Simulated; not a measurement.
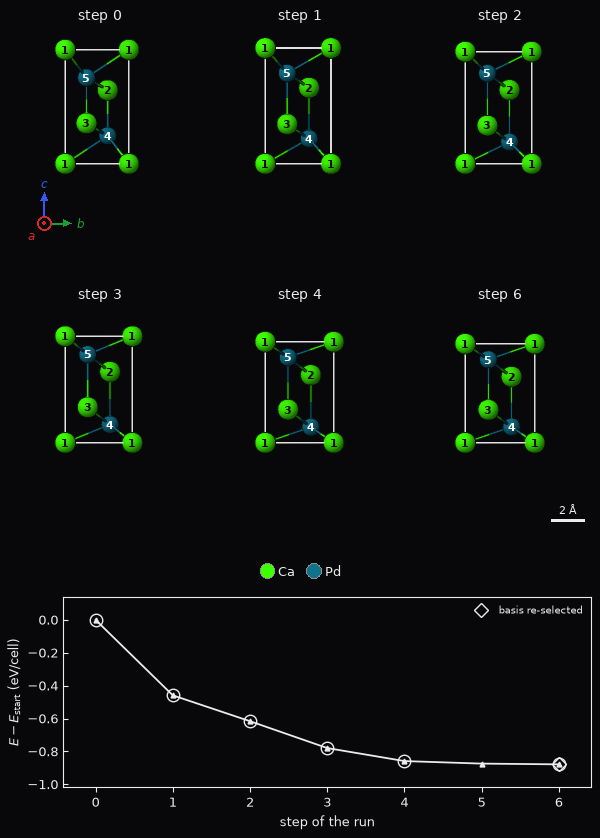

Frames of a relaxation of a crystal of Ca3Pd2 (built on the A-type sesquioxide_164 type) (coarse preliminary run), marked on the history of the run. Style: ball-and-stick. Shown: the cell of the calculation, along the a axis.

Case: anti-A-type sesquioxide type (P-3m1, No. 164).

All numbers below come from DFT PBE, scalar-relativistic, plane waves, PAW. Set-up: plane-wave cutoff 420 eV; k-point mesh 6 × 6 × 4; occupations gaussian; smearing width 0.1 eV; no spin polarisation; cell and atoms relaxed; force threshold 0.04 eV/Å; at most 70 steps.

Describe the path.

The largest moves relative to the cell, 0.53 Å, are those of Pd4 and Pd5. Pd5 goes along +c. Largest moves by element: Pd 0.53 Å, Ca 0.14 Å. Cell: a = b 4.572 → 4.993 Å (+9.2 %), c 7.113 → 6.174 Å (−13.2 %). Volume +3.5 %. Near-neighbour distances that change, for instance: Ca2–Pd4 4.268 → 3.041 Å, Ca2–Pd5 2.753 → 3.074 Å, Ca2–Pd4 (another image) 2.845 → 3.133 Å, Ca2–Ca3 3.350 → 3.546 Å. New bonds form: Ca2–Pd4 (4.27 → 3.04 Å), Ca3–Pd5 (4.27 → 3.04 Å). Among the angles between lasting bonds that change: Pd4–Ca1–Pd5 87.4° → 70.0°, Pd4–Ca1–Pd4 92.6° → 110.0°, Pd4–Ca3–Pd5 106.5° → 110.3°. The space group stays P-3m1 (No. 164). The energy falls by 0.878 eV per cell of the calculation in 5 accepted moves (6 points after the start). Largest force component: 1.1 eV/Å at the start, 0.0084 eV/Å at the end. The pressure goes from 4.95 to −0.09 GPa. At 1 point the geometry stayed and the basis and grid were re-selected for the new cell (energy shift of 4.5 meV per cell of the calculation at most each time). From step 0 to 1: Pd atoms move most (0.20 Å), volume +8.4 %, energy −0.459 eV per cell of the calculation. From step 1 to 2: Pd atoms move most (0.17 Å), volume −1.2 %, energy −0.157 eV per cell of the calculation. From step 2 to 3: Pd atoms move most (0.15 Å), volume −2.7 %, energy −0.163 eV per cell of the calculation. From step 3 to 4: Pd atoms move most (0.10 Å), volume −1.7 %, energy −79.1 meV per cell of the calculation. From step 4 to 6: Pd atoms move most (0.03 Å), volume +1.0 %, energy −19.9 meV per cell of the calculation.

```json
{"step": "0", "E − E(0), meV/atom": "0.00", "largest force component, eV/Å": "1.0906", "pressure, GPa": "4.95", "volume, Å³/atom": "25.749", "note": ""}
{"step": "1", "E − E(0), meV/atom": "-91.75", "largest force component, eV/Å": "0.4077", "pressure, GPa": "-0.07", "volume, Å³/atom": "27.904", "note": ""}
{"step": "2", "E − E(0), meV/atom": "-123.20", "largest force component, eV/Å": "0.2339", "pressure, GPa": "-0.57", "volume, Å³/atom": "27.582", "note": ""}
{"step": "3", "E − E(0), meV/atom": "-155.86", "largest force component, eV/Å": "0.1396", "pressure, GPa": "-0.08", "volume, Å³/atom": "26.841", "note": ""}
{"step": "4", "E − E(0), meV/atom": "-171.68", "largest force component, eV/Å": "0.1296", "pressure, GPa": "0.47", "volume, Å³/atom": "26.391", "note": ""}
{"step": "5", "E − E(0), meV/atom": "-174.76", "largest force component, eV/Å": "0.0078", "pressure, GPa": "-0.19", "volume, Å³/atom": "26.657", "note": ""}
{"step": "6", "E − E(0), meV/atom": "-175.66", "largest force component, eV/Å": "0.0084", "pressure, GPa": "-0.09", "volume, Å³/atom": "26.657", "note": "same geometry, new basis"}
```

Timing: the PBE cell relaxation behind this (5 atoms in its input) took 43 s on one thread of Arm Neoverse V2, with a peak memory of 0.42 GiB. Command: `dft run input.yaml --threads 1 --pin off --max-ram 2560MiB --backend cpu --events-out ev --progress --plain --runs-dir out`. The host was shared, so the time is rough. The program was a development build.
